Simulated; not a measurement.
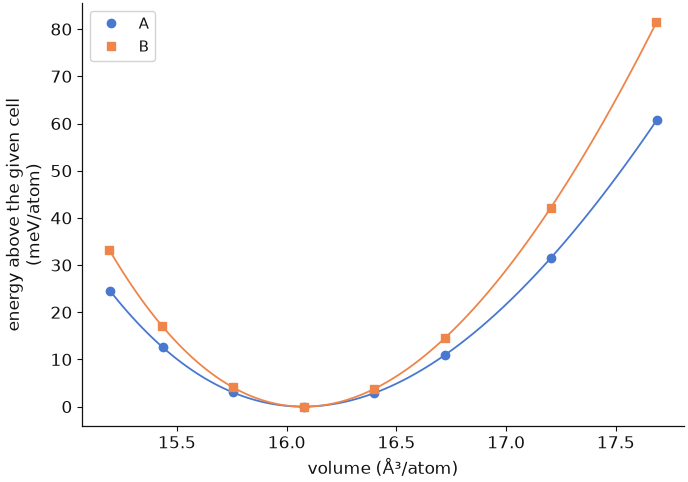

The figure compares two calculations of the energy against volume, each curve from its own zero. The first is for ScPd₃, space group Pm-3m (No. 221) (cell built by us, not taken from a database).

The cell holds 4 atoms.

Method: plane-wave density functional theory, PAW datasets, Gaussian smearing 0.05 eV: equation of state, the given cell scaled in volume with shape and atoms relaxed at each volume (as far as symmetry leaves them free); third-order Birch-Murnaghan fit. Level: PBE, no spin polarisation.

PAW set soft_2; wave cutoff 420 eV; k mesh 8×8×8; symmetry use detected.

In the second, Pd is replaced by Pt on all its sites, which gives ScPt₃ in the same structure.

Which of A and B is the second calculation, and what did the change do?

B. The equilibrium volume hardly changes (16.07 and 16.08 Å³/atom) and the bulk modulus rises from 146 to 195 GPa (+34 %).

V0 and the bulk modulus come from third-order Birch–Murnaghan fits.

Cost: 16 of the runs behind this (PBE single point; inputs of 4 atoms) took 2 to 22 s of wall time each (median 2.1 s), on 2 threads of Arm Neoverse V1. The hosts were shared, and the program was a development build.
